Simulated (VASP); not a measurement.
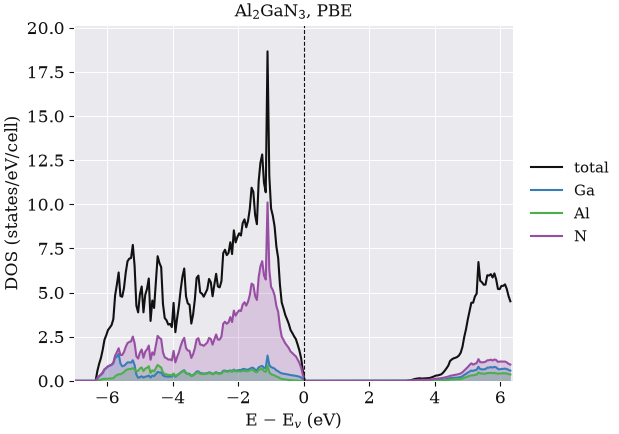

Density of states. Energies are counted from the top of the valence band. The partial curves are projected inside the PAW spheres; the rest of the total lies in parts that aren't drawn and between the spheres.

System: Al2GaN3, space group P6_3mc, 12 atoms in the cell.

```cif
data_structure
_symmetry_space_group_name_H-M 'P 1'
_symmetry_Int_Tables_number 1
_cell_length_a 3.1572
_cell_length_b 3.1572
_cell_length_c 15.3054
_cell_angle_alpha 90.000
_cell_angle_beta 90.000
_cell_angle_gamma 120.000
_cell_volume 132.12
loop_
_atom_site_label
_atom_site_type_symbol
_atom_site_fract_x
_atom_site_fract_y
_atom_site_fract_z
_atom_site_occupancy
Al1 Al 0.66667 0.33333 0.16841 1
Al2 Al 0.66667 0.33333 0.83175 1
Al3 Al 0.33333 0.66667 0.66841 1
Al4 Al 0.33333 0.66667 0.33175 1
Ga1 Ga 0.33333 0.66667 0.00067 1
Ga2 Ga 0.66667 0.33333 0.50067 1
N1 N 0.33333 0.66667 0.13046 1
N2 N 0.33333 0.66667 0.79323 1
N3 N 0.66667 0.33333 0.95650 1
N4 N 0.66667 0.33333 0.63046 1
N5 N 0.66667 0.33333 0.29323 1
N6 N 0.33333 0.66667 0.45650 1
```

VASP 6.6.1; PBE, VASP PAW PBE potentials, release 64 (Al, Ga_d, N), no spin polarisation, no spin-orbit coupling, 10×10×2 k mesh in the self-consistent step, 520 eV cutoff, Gaussian smearing of 0.03 eV.

Is there a gap at the Fermi level, and how wide?

There is a gap; over the k points computed it is 3.04 eV.

Which states form the top of the valence band?

By projected weight, the top eV of the valence band is N (82 %) and Ga (14 %).

Where is the tallest peak in the window, and which states make it?

The tallest peak in the window is at −1.1 eV; by projected weight it is N (82 %).

The density of states was taken on a 15×15×3 mesh with the tetrahedron method. LDA, GGA and most meta-GGA functionals understate gaps. The cell was built by a generator and needn't be a form met in nature.

Timing: the VASP run behind this (12 atoms in its input) took 76 s (wall time) on 4 MPI ranks of AMD EPYC 9R45 (Zen 5). Launch command: `mpirun -np 4 vasp_std > vasp.out`. The host was shared with other jobs, which can slow a run.
